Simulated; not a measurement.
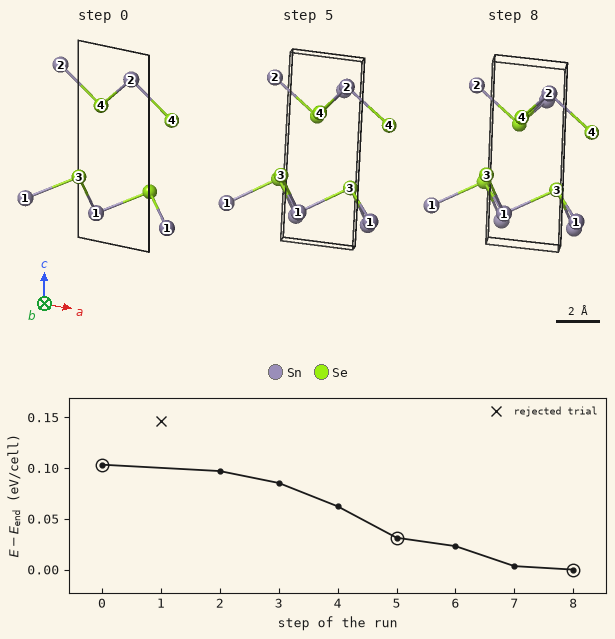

Frames of a relaxation of solid SnSe (a generated structure, set up in P1) (coarse preliminary run), marked on the history of the run. The picture is a ball-and-stick view of the cell of the calculation, seen along the b axis.

Method: DFT PBE+D3(BJ), scalar-relativistic, plane waves, PAW.

Input file:
```yaml
crystal:
  lattice:
    - [3.9183849315, 0.0, 0.0]
    - [-1.8770158512, 3.4405000256, 0.0]
    - [-1.5106421299, -1.2652355787, 9.1597977112]
  atoms:
    - { symbol: Sn, position: [0.2527611098, 0.3775065656, 0.1413244599] }
    - { symbol: Sn, position: [0.7494394176, 0.619194846, 0.8578641317] }
    - { symbol: Se, position: [0.01021053, 0.7743247655, 0.3073656076] }
    - { symbol: Se, position: [0.3209222761, 0.8956404895, 0.6934458008] }
basis:
  ecutwfc: 420
kpoints:
  mp_grid: { grid: [6, 6, 2] }
hamiltonian:
  xc: pbe
  dispersion: d3bj
scf:
  occupations: { method: gaussian, width: 0.1 }
  lower_state_search: "off"
output:
  forces: true
  stress: true
  eigenvalues: true
relax:
  adjacent_minimum: "off"
  f_tol: 0.04
  max_steps: 70
  cell: { stress_tol: 0.4 }
```

Command:
```bash
dft run input.yaml --threads 1 --pin off --max-ram 2560MiB --backend cpu --events-out ev --progress --plain --runs-dir out
```

What happens along the run?

Answer. The run was cut off at its time limit before the relaxation converged, so the last structure is only a point on the way. The atom that moves furthest relative to the cell is Se4 (0.64 Å roughly along [2 −3 −1]). By element the largest moves are Se 0.64 Å, Sn 0.33 Å. The drawn cell changes as follows: a 3.918 → 3.969 Å (+1.3 %), b 3.919 → 3.958 Å (+1.0 %), c 9.369 → 8.767 Å (−6.4 %), α 92.4° → 102.5°, β 99.3° → 90.0°, γ 118.6° → 120.1°; the volume changes by −6.6 %. Some distances before and after: Sn1–Se3 2.727 → 2.748 Å, Sn2–Se4 2.723 → 2.740 Å. The space group (tolerance 0.01 Å) goes from P1 (No. 1) to Cm (No. 8). Over 7 accepted moves (8 points after the start) the energy falls by 0.103 eV per cell of the calculation. The largest force component goes from 0.085 to 0.022 eV/Å. Pressure: 0.36 GPa at the start and −0.01 GPa at the end. The line search rejected the trial step at point 1 of the run, counted from 0. From step 0 to 5: Se4 moves most (0.50 Å), volume −3.4 %, energy −72.0 meV per cell of the calculation. From step 5 to 8: Se atoms move most (0.24 Å), volume −3.3 %, energy −31.4 meV per cell of the calculation.

```json
{"step": "0", "E − E(0), meV/atom": "0.00", "largest force component, eV/Å": "0.0852", "pressure, GPa": "0.36", "volume, Å³/atom": "30.871", "note": ""}
{"step": "1", "E − E(0), meV/atom": "10.65", "largest force component, eV/Å": "0.2509", "pressure, GPa": "-0.10", "volume, Å³/atom": "31.025", "note": "rejected"}
{"step": "2", "E − E(0), meV/atom": "-1.57", "largest force component, eV/Å": "0.0592", "pressure, GPa": "-0.10", "volume, Å³/atom": "31.162", "note": ""}
{"step": "3", "E − E(0), meV/atom": "-4.50", "largest force component, eV/Å": "0.0718", "pressure, GPa": "-0.19", "volume, Å³/atom": "30.892", "note": ""}
{"step": "4", "E − E(0), meV/atom": "-10.26", "largest force component, eV/Å": "0.0618", "pressure, GPa": "-0.03", "volume, Å³/atom": "30.612", "note": ""}
{"step": "5", "E − E(0), meV/atom": "-17.99", "largest force component, eV/Å": "0.1192", "pressure, GPa": "0.05", "volume, Å³/atom": "29.836", "note": ""}
{"step": "6", "E − E(0), meV/atom": "-20.06", "largest force component, eV/Å": "0.1206", "pressure, GPa": "0.43", "volume, Å³/atom": "28.784", "note": ""}
{"step": "7", "E − E(0), meV/atom": "-24.99", "largest force component, eV/Å": "0.0649", "pressure, GPa": "-0.16", "volume, Å³/atom": "29.056", "note": ""}
{"step": "8", "E − E(0), meV/atom": "-25.85", "largest force component, eV/Å": "0.0219", "pressure, GPa": "-0.01", "volume, Å³/atom": "28.847", "note": ""}
```

Run time: the PBE+D3(BJ) cell relaxation behind this (4 atoms in its input) was stopped at its time limit after 5.1 min of wall time on one thread of Intel Xeon at 2.5 GHz (Skylake/Cascade Lake), with a peak memory of 0.46 GiB. The host was shared with other jobs. The program was a development build.
